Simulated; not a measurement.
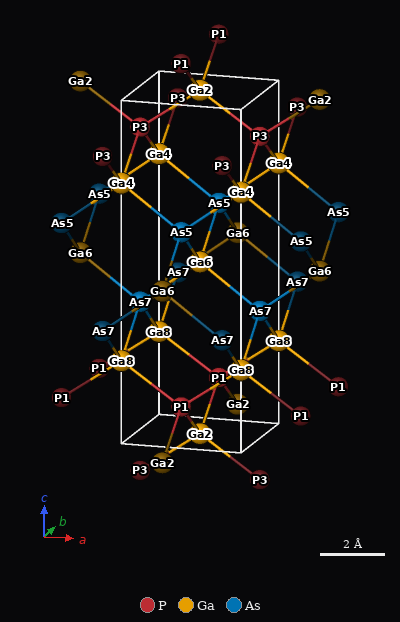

Figure 1. The structure as given in the input (ball-and-stick view of the cell of the calculation, seen slightly off an axis; neighbours outside the cell are drawn fainter; atoms are numbered from 1 in the order of the input).

Band-structure calculation, with input and output: Ga$_{2}$AsP (part 1 of 2)

System: Ga$_{2}$AsP (P-4m2, 8 atoms in the cell).
Method: DFT, r2SCAN, plane waves, PAW, no spin polarisation.

The structure was built on a prototype by a generator; it need not be a known phase. The geometry comes from this level: r2SCAN. Figures and captions count atoms from 1; the log counts them from 0 in places.

What the program printed
```
scf.n_extra_bands = 6 over 46 filled bands (N_el = 92.0): the run solves 52 bands
Engine: dft, aarch64-unknown-linux-gnu
Pseudopotentials: kind: paw
Pseudopotential: P, paw, valence charge 5, recommended cutoff 500 eV (meta_gga), P.paw
Pseudopotential: Ga, paw, valence charge 13, recommended cutoff 500 eV (meta_gga), Ga.paw
Pseudopotential: As, paw, valence charge 15, recommended cutoff 500 eV (meta_gga), As.paw
Functional definition: r2SCAN
  parameter k0 = 0.174
  parameter k1 = 0.065
  parameter a1 = 4.9479
  exchange = r2scan_x(k0 = k0, k1 = k1, a1 = a1)
  correlation = r2scan_c
Crystal: 8 atoms, lattice volume = 171.681 Å³
Basis set: ecut = 500 eV, 4361 PW (Γ), exchange–correlation on 120×120×324 points (64 copies of the dense FFT grid, shifted against one another)
Bands: 52, of which v1, the nominal top of the filled ones, is band 46 counted from 1 (45 counted from 0)
Symmetry: 8 space group operations
Space group: P-4m2 (ITA 115), of the structure as read, at distance tolerance 5.6e-5 Å
k-points: 20 of 72
Non-local potential: P, projectors of the file, l = 0: 2, l = 1: 2, l = 2: 2
Non-local potential: Ga, projectors of the file, l = 0: 2, l = 1: 2, l = 2: 3, l = 3: 1
Non-local potential: As, projectors of the file, l = 0: 2, l = 1: 2, l = 2: 3, l = 3: 1
PAW form: soft (Blöchl's): semilocal exchange-correlation on the pseudo side does not see the compensation charge
PAW frozen core: P, regenerated for the run's functional (the file was generated under x = pbe(κ = 0.804, μ = 0.2195149727645171), c = pbe(β = 0.06672455060314922))
PAW frozen core: Ga, regenerated for the run's functional (the file was generated under x = pbe(κ = 0.804, μ = 0.2195149727645171), c = pbe(β = 0.06672455060314922))
PAW frozen core: As, regenerated for the run's functional (the file was generated under x = pbe(κ = 0.804, μ = 0.2195149727645171), c = pbe(β = 0.06672455060314922))
PAW one-centre angular grid: P, 302 points (default); XC on 160 Gauss nodes
PAW one-centre angular grid: Ga, 590 points (default); XC on 160 Gauss nodes
PAW one-centre angular grid: As, 590 points (default); XC on 160 Gauss nodes
Initial density: superposition of atomic densities (neutral atoms: chi_scale 0, normalization atom), corrected by the library's trained network
Initial wavefunctions: pseudopotential atomic-orbital guess
Functional: x = r2scan, c = r2scan; τ floored in thin density (d = 2e-4 eV/Å³)
SCF iter   1: F=—  HF=-26412.367889 eV  |F-HF|=—  |Δ(HF+E_count)|=         —  Δρ=8.41e-3  dr2=6.66e-2  dr2_τ=2.28e-2  ethr=1.77e-3  ⟨swp⟩=5.2  Hψ=3483  notcnv=0  defer=55
preconditioner: auto → Resta (q_TF=auto, 2.459 Å⁻¹)  ε∞=3.8  [insulator: Δε(μ)=1.536 eV  Ē_g=14.291 eV  n_scr=48 (ndim 8)  ℏωp=24.0 eV  f_vac=0.042  ε∞_Penn≈3.8]
SCF iter   2: F=—  HF=-26412.401535 eV  |F-HF|=—  |Δ(HF+E_count)|=   3.36e-2  Δρ=2.06e-3  dr2=4.94e-3  dr2_τ=3.00e-4  ethr=7.24e-5  ⟨swp⟩=3.0  Hψ=2247  notcnv=0  defer=80
SCF iter   3: F=—  HF=-26412.400109 eV  |F-HF|=—  |Δ(HF+E_count)|=   1.43e-3  Δρ=1.88e-3  dr2=2.72e-3  dr2_τ=2.98e-5  ethr=5.37e-6  ⟨swp⟩=2.0  Hψ=1767  notcnv=0  defer=80
SCF iter   4: F=—  HF=-26412.400505 eV  |F-HF|=—  |Δ(HF+E_count)|=   3.96e-4  Δρ=2.75e-4  dr2=1.74e-4  dr2_τ=3.09e-6  ethr=2.95e-6  ⟨swp⟩=2.0  Hψ=1285  notcnv=0  defer=80
SCF iter   5: F=—  HF=-26412.400487 eV  |F-HF|=—  |Δ(HF+E_count)|=   1.87e-5  Δρ=9.25e-5  dr2=1.59e-5  dr2_τ=6.90e-7  ethr=1.89e-7  ⟨swp⟩=2.3  Hψ=1937  notcnv=0  defer=80
SCF iter   6: F=—  HF=-26412.400516 eV  |F-HF|=—  |Δ(HF+E_count)|=   2.99e-5  Δρ=3.88e-5  dr2=3.74e-6  dr2_τ=1.14e-7  ethr=1.73e-8  ⟨swp⟩=2.1  Hψ=1932  notcnv=0  defer=76
SCF iter   7: F=—  HF=-26412.400518 eV  |F-HF|=—  |Δ(HF+E_count)|=   1.97e-6  Δρ=8.77e-6  dr2=1.95e-7  dr2_τ=2.58e-9  ethr=4.07e-9  ⟨swp⟩=2.0  Hψ=1569  notcnv=0  defer=76
SCF iter   8: F=-26412.400518 eV  HF=-26412.400518 eV  |F-HF|=9.00e-8  |Δ(HF+E_count)|=   2.90e-8  Δρ=5.45e-6  dr2=4.13e-8  dr2_τ=9.71e-10  ethr=1.09e-10  ⟨swp⟩=18.1  Hψ=8264  notcnv=0
SCF 1 converged in 8 iterations: F = -26412.400518 eV  dr2 = 4.13e-8
  Residual-converged pass: ⟨swp⟩=1.0  Hψ=1120  notcnv=0  max |occ|·‖R‖ = 7.0e-9 eV (tolerance 1.0e-8 eV)  dr2=4.13e-8  dr2_τ=9.71e-10  dr2_onsite=8.67e-8  max |Δocc| = 0.0e0
  greatest PAW one-centre occupation: 0.999 electrons in one spin orbital (limit 2), on the As atom at site 6 (counted from 0), in its partial waves of l = 2
NSCF: frozen V_eff on 6 k-points
SCF converged after 8 iterations
Free energy (F): -26412.400518 eV
Harris-Foulkes:  -26412.400518 eV  (|F-HF|=9.00e-8)
Internal energy: -26412.400518 eV  (E = F + TS)
E sigma→0 (E₀):  -26412.400518 eV
Fermi energy:    7.453643 eV
--- Per-component energies (eV) ---
  E_band       = -804.220763
  E_kinetic    = 807.705554
  E_local      = -13201.402445  (includes V_loc(G=0)·N_el)
  E_nonlocal   = 435.094533
  E_hartree    = 6471.114521
  E_xc         = -514.986064
  E_vxc        = -537.193320  (∫ρ·V_xc dr)
  E_paw        = -12863.869199  (= ΣΔE_a)
  E_vpaw       = -1277.689731  (= ΣTr[D̂ρ^β])
  E_aug_tail   = -0.000170  (compensation charges beyond the density's cutoff)
  E_vtau       = 27.034853  (kinetic-family band-sum trace: ∫τ·v_τ [+ j·A + Jᵃ·Aᵃ] dr)
  E_ewald      = -7540.348469
  E_core_change = -5.708779  (= ΣΔE_core)
  E_smearing   = -0.000000  (= −TS)
  E_closure    = 0.000000  (closes the sum)
  Σ components = -26412.400518   (vs F -26412.400518, Δ=0.00e0)
--- Forces (eV/Å), atoms counted from 1 ---
  atom   1  P      0.00000000     0.00000000     0.00000524
  atom   2  Ga     0.00000000     0.00000000     0.00000000
  atom   3  P     -0.00000000     0.00000000    -0.00000524
  atom   4  Ga    -0.00000000     0.00000000     0.00054027
  atom   5  As     0.00000000     0.00000000     0.00061860
  atom   6  Ga    -0.00000000     0.00000000     0.00000000
  atom   7  As    -0.00000000     0.00000000    -0.00061860
  atom   8  Ga     0.00000000     0.00000000    -0.00054027
  max |Σ_I F_I| component: 6.97e-27 eV/Å
--- Stress (GPa, compression-positive) ---
       -0.004058       0.000000       0.000000
        0.000000      -0.004058       0.000000
       -0.000000       0.000000      -0.001865
  P = ⅓ Tr σ = -0.0033 GPa (-0.033 kbar)
--- Band table (eV; the first three rows and the last of 20) ---
  k-point 0: bands = ["-28.1911", "-28.1911", "-28.1896", "-28.1896", "-28.1868", "-28.1863", "-28.1802", "-28.1799", "-28.1727", "-28.1721", "-7.8310", "-7.7690", "-7.7643", "-7.7174", "-7.7174", "-7.6894", "-7.6680", "-7.6680", "-7.6635", "-7.6635", "-7.6570", "-7.6187", "-7.6187", "-7.6158", "-7.6131", "-7.6126", "-7.5881", "-7.5861", "-7.5720", "-7.5602", "-5.6819", "-4.6593", "-4.6383", "-2.8090", "0.4680", "3.4996", "3.5053", "4.5545", "4.5545", "5.6270", "5.6270", "5.7391", "5.7391", "7.4120", "7.4536", "7.4536", "9.0445", "9.2176", "9.2487", "9.7680", "9.9708", "11.2217"]
  k-point 1: bands = ["-28.1911", "-28.1911", "-28.1896", "-28.1896", "-28.1868", "-28.1863", "-28.1801", "-28.1799", "-28.1727", "-28.1721", "-7.8273", "-7.7927", "-7.7320", "-7.7167", "-7.7167", "-7.7026", "-7.6753", "-7.6753", "-7.6568", "-7.6556", "-7.6556", "-7.6199", "-7.6199", "-7.6161", "-7.6157", "-7.6096", "-7.5888", "-7.5854", "-7.5719", "-7.5602", "-5.4561", "-5.3626", "-3.6894", "-3.4134", "1.4989", "1.5194", "4.6771", "4.6771", "5.0764", "5.0764", "5.6316", "5.7925", "6.5876", "6.5876", "6.9388", "6.9388", "9.1031", "9.2385", "10.0822", "10.1662", "10.3385", "10.6911"]
  k-point 2: bands = ["-28.1912", "-28.1911", "-28.1898", "-28.1897", "-28.1863", "-28.1859", "-28.1800", "-28.1797", "-28.1727", "-28.1723", "-7.8246", "-7.7723", "-7.7658", "-7.7282", "-7.7150", "-7.6856", "-7.6735", "-7.6697", "-7.6694", "-7.6645", "-7.6507", "-7.6285", "-7.6217", "-7.6160", "-7.6095", "-7.6071", "-7.5892", "-7.5883", "-7.5692", "-7.5626", "-5.4435", "-4.4691", "-4.4461", "-2.7944", "0.5596", "2.7230", "2.7445", "3.8266", "4.7476", "5.3830", "5.5696", "5.7444", "5.7665", "5.8727", "6.7269", "7.3429", "9.4731", "10.0548", "10.3637", "10.4119", "11.0067", "11.6837"]
  k-point 19: bands = ["-28.1923", "-28.1911", "-28.1905", "-28.1897", "-28.1834", "-28.1834", "-28.1788", "-28.1788", "-28.1733", "-28.1733", "-7.8313", "-7.8313", "-7.8037", "-7.8037", "-7.6698", "-7.6586", "-7.6586", "-7.6524", "-7.6406", "-7.6375", "-7.6307", "-7.6304", "-7.6304", "-7.6173", "-7.6090", "-7.6039", "-7.5960", "-7.5881", "-7.5754", "-7.5536", "-2.9507", "-2.9507", "-2.6429", "-2.6429", "0.4085", "0.5199", "0.5720", "0.6922", "4.0768", "4.1428", "4.1513", "4.1513", "4.1999", "4.2555", "4.3605", "4.3605", "10.2441", "10.2441", "10.5509", "10.5509", "10.5700", "10.5929"]
```

File bands.tsv
```
# k_distance	band_0	band_1	band_2	band_3	band_4	band_5	band_6	band_7	band_8	band_9	band_10	band_11	band_12	band_13	band_14	band_15	band_16	band_17	band_18	band_19	band_20	band_21	band_22	band_23	band_24	band_25	band_26	band_27	band_28	band_29	band_30	band_31	band_32	band_33	band_34	band_35	band_36	band_37	band_38	band_39	band_40	band_41	band_42	band_43	band_44	band_45	band_46	band_47	band_48	band_49	band_50	band_51
# fermi_ev = 7.453643
# lock_threshold_ev = 1e-6
# [0, 0, 0] at k_distance = 0.000000
# [0, 0.5, 0] at k_distance = 0.798963
# [0.5, 0.5, 0] at k_distance = 1.597926
# [0, 0, 0.5] at k_distance = 2.762713
# [0, 0.5, 0.5] at k_distance = 3.561676
# [0.5, 0.5, 0.5] at k_distance = 4.360639
# levels_relative_to = fermi_ev
# free_energy_ev = -26412.400518
# largest_residual_norms_ev = 5.701e-4 6.015e-4 5.943e-4 6.510e-4 5.491e-4 6.053e-4 8.047e-4 9.963e-4 9.618e-4 6.780e-4 3.157e-4 3.552e-4 1.368e-3 1.285e-3 1.442e-3 1.027e-3 2.773e-4 1.779e-3 1.546e-3 2.501e-4 1.353e-3 1.342e-3 1.549e-3 1.201e-3 1.511e-3 1.636e-3 2.709e-4 1.253e-3 1.517e-3 1.334e-3 5.876e-4 9.843e-4 1.089e-3 7.823e-4 1.082e-3 1.273e-3 1.258e-3 8.161e-4 1.163e-3 1.144e-3 1.019e-3 1.137e-3 8.159e-4 1.313e-3 1.271e-3 1.535e-3 6.163e-4 7.115e-4 9.743e-4 1.091e-3 7.823e-4 1.260e-3
0.000000	-35.644766	-35.644766	-35.643283	-35.643283	-35.640402	-35.639917	-35.633796	-35.633542	-35.626318	-35.625773	-15.284691	-15.222608	-15.217894	-15.171061	-15.171061	-15.143030	-15.121608	-15.121608	-15.117121	-15.117121	-15.110593	-15.072358	-15.072358	-15.069413	-15.066774	-15.066194	-15.041770	-15.039697	-15.025657	-15.013856	-13.135549	-12.112985	-12.091908	-10.262606	-6.985608	-3.954038	-3.948347	-2.899166	-2.899166	-1.826659	-1.826659	-1.714514	-1.714514	-0.041679	0.000000	0.000000	1.590886	1.764003	1.795080	2.314307	2.517198	3.768047
0.798963	-35.645124	-35.644539	-35.644070	-35.643497	-35.638885	-35.638537	-35.633080	-35.632728	-35.626481	-35.626477	-15.261711	-15.249047	-15.233655	-15.218536	-15.160933	-15.141444	-15.131472	-15.128988	-15.119930	-15.113003	-15.099315	-15.086062	-15.084186	-15.069735	-15.053797	-15.052040	-15.044100	-15.043146	-15.022937	-15.012571	-11.367469	-11.361075	-11.068339	-11.059304	-6.862953	-6.849931	-5.682747	-5.672804	-3.495368	-3.493675	-1.571297	-1.560191	-1.207120	-1.206260	-0.958547	-0.946157	1.639827	1.640653	3.234942	3.235481	4.924381	4.941100
1.597926	-35.645993	-35.644707	-35.644188	-35.643378	-35.637013	-35.637013	-35.632443	-35.632443	-35.626930	-35.626930	-15.286417	-15.286417	-15.254924	-15.254924	-15.123460	-15.116355	-15.116355	-15.106055	-15.094563	-15.090255	-15.086037	-15.080824	-15.080824	-15.071323	-15.060288	-15.053604	-15.051323	-15.045771	-15.028010	-15.007118	-10.408349	-10.408349	-10.091549	-10.091549	-7.072943	-7.008045	-6.793426	-6.719371	-3.708845	-3.694813	-3.526255	-3.526255	-2.804636	-2.801438	-2.800242	-2.800242	1.803853	1.803853	1.996783	1.997200	5.029508	5.029508
```

The r2SCAN single point behind this (8 atoms in its input) took 12 s (wall time) on 4 threads of Arm Neoverse V2, with a peak memory of 0.88 GiB. Launch command: `dft run input.yaml --threads 4 --pin off --max-ram 6451MiB --backend cpu --events-out ev --progress --plain --runs-dir out`. The host was shared, so the time is rough. The program was a development build.
